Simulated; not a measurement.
# Single-point calculation of MoS (part 1 of 2)

System: MoS (F-43m, 2 atoms in the cell).
Method: DFT, r2SCAN, plane waves, PAW, Ueff = 6 eV on Mo d.

The structure was built on a prototype by a generator; it need not be a known phase. The run did not end well. Figures and captions count atoms from 1; the log counts them from 0 in places.

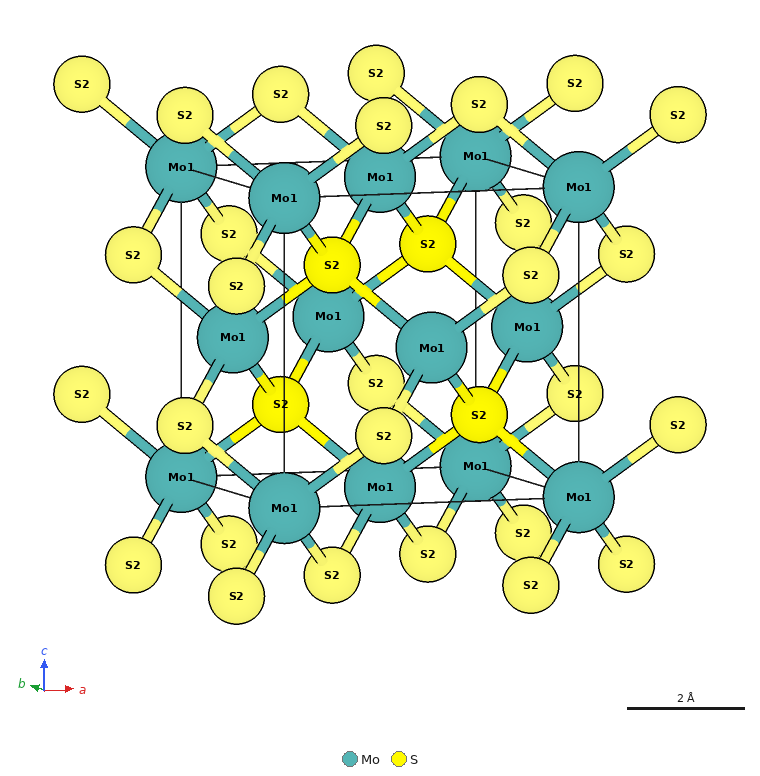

*The input geometry (ball-and-stick view of the cell 4 times as large as that of the calculation, set on its symmetry axes, seen slightly off an axis; neighbours outside the cell are drawn fainter; atoms are numbered from 1 in the order of the input). An atom can appear more than once, as a periodic image.*

Near neighbours in the periodic cell (some may lie outside the picture): Mo has 4 S at 2.32 Å; S has 4 Mo at 2.32 Å.

**What the run reported**

| quantity | value |
| --- | --- |
| outcome | stopped at the time limit |
| space group (tolerance 0.01 Å) | F-43m (216) |
| electrons treated | 20 |
| free energy | −5874.9922 eV |
| Fermi energy | 12.336 eV |
| net moment of the cell | 0.00 μB |
| integrated absolute moment | 1.94 μB |
| pressure | 27.20 GPa |
| largest force (length of the vector) | under 0.001 eV/Å |
| hardware | 2 threads of Arm Neoverse V2, 24 GiB of memory available, shared host |
| wall time | 100 s (CPU time 3.3 min) |
| peak memory | 1.3 GiB |

**What went wrong**

Settings noted for this run: scf.initial_density.chi_scale = 0.0, hamiltonian.hubbard = {"sites": [{"species": "Mo", "l": "d", "u_eff": 6.0}], "double_counting": "amf"}. The run was cut off by its time limit, so the output is incomplete. The program warns: the search outside the symmetry group is no proof of a minimum; no lower state was ruled out.

**The input**
```yaml
crystal:
  lattice:
    - [0.0, 2.6776536121, 2.6776536121]
    - [2.6776536121, 0.0, 2.6776536121]
    - [2.6776536121, 2.6776536121, 0.0]
  atoms:
    - { symbol: Mo, position: [0.0, 0.0, 0.0], spin: 3.0 }
    - { symbol: S, position: [0.25, 0.25, 0.25] }
basis:
  ecutwfc: 500
  ecutrho_ratio: 4
kpoints:
  mp_grid: { grid: [12, 12, 12] }
hamiltonian:
  xc: r2scan
  hubbard: { sites: [{ species: Mo, l: d, u_eff: 6.0 }], double_counting: amf }
scf:
  occupations: { method: gaussian, width: 0.05 }
  initial_density: { chi_scale: 0.0 }
output:
  forces: true
  stress: true
magnetization:
  spin_polarized: true
```

Launched with:
```bash
dft run input.yaml --threads 2 --pin off --max-ram 2662MiB --backend cpu --events-out ev --progress --plain --runs-dir out
```

**The program's output**
```
Mo: projections on atomic orbitals take those of the free atom [Ar 3d10] 4s2 4p6 4d5 5s1, of charge +0.00 (hamiltonian.pseudopotentials.projection_atoms); the dataset's partial waves leave at most 6.0e-6 of an orbital's norm unspanned inside its sphere
S: projections on atomic orbitals take those of the free atom [Ne] 3s2 3p4, of charge +0.00 (hamiltonian.pseudopotentials.projection_atoms); the dataset's partial waves leave at most 1.6e-7 of an orbital's norm unspanned inside its sphere
Engine: dft, aarch64-unknown-linux-gnu
Pseudopotentials: kind: paw
Pseudopotential: Mo, paw, valence charge 14, recommended cutoff 500 eV (meta_gga), Mo.paw
Pseudopotential: S, paw, valence charge 6, recommended cutoff 500 eV (meta_gga), S.paw
Functional definition: r2SCAN
  parameter k0 = 0.174
  parameter k1 = 0.065
  parameter a1 = 4.9479
  exchange = r2scan_x(k0 = k0, k1 = k1, a1 = a1)
  correlation = r2scan_c
Crystal: 2 atoms, lattice volume = 38.397 Å³
Basis set: ecut = 500 eV, 941 PW (Γ), exchange–correlation on 120×120×120 points (64 copies of the dense FFT grid, shifted against one another)
Bands: 16, of which v1, the nominal top of the filled ones, is band 10 counted from 1 (9 counted from 0)
Symmetry: 24 space group operations
Space group: F-43m (ITA 216), of the structure as read, at distance tolerance 3.4e-5 Å
Magnetic group: BNS 216.74 (UNI 1576), of the structure as read, at distance tolerance 3.4e-5 Å
k-points: 72 of 1728 (time reversal used)
Non-local potential: Mo, projectors of the file, l = 0: 3, l = 1: 2, l = 2: 2, l = 3: 1
Non-local potential: S, projectors of the file, l = 0: 2, l = 1: 2, l = 2: 2
PAW form: soft (Blöchl's): semilocal exchange-correlation on the pseudo side does not see the compensation charge
PAW frozen core: Mo, regenerated for the run's functional (the file was generated under x = pbe(κ = 0.804, μ = 0.2195149727645171), c = pbe(β = 0.06672455060314922))
PAW frozen core: S, regenerated for the run's functional (the file was generated under x = pbe(κ = 0.804, μ = 0.2195149727645171), c = pbe(β = 0.06672455060314922))
PAW one-centre angular grid: Mo, 590 points (default); XC on 160 Gauss nodes
PAW one-centre angular grid: S, 302 points (default); XC on 160 Gauss nodes
Initial density: superposition of atomic densities (chi_scale 0, normalization cell)
Starting moments: Σ|m| = 3 μB on 1 of 2 sites
Initial wavefunctions: pseudopotential atomic-orbital guess
Functional: x = r2scan, c = r2scan; τ floored in thin density (d = 2e-4 eV/Å³)
```
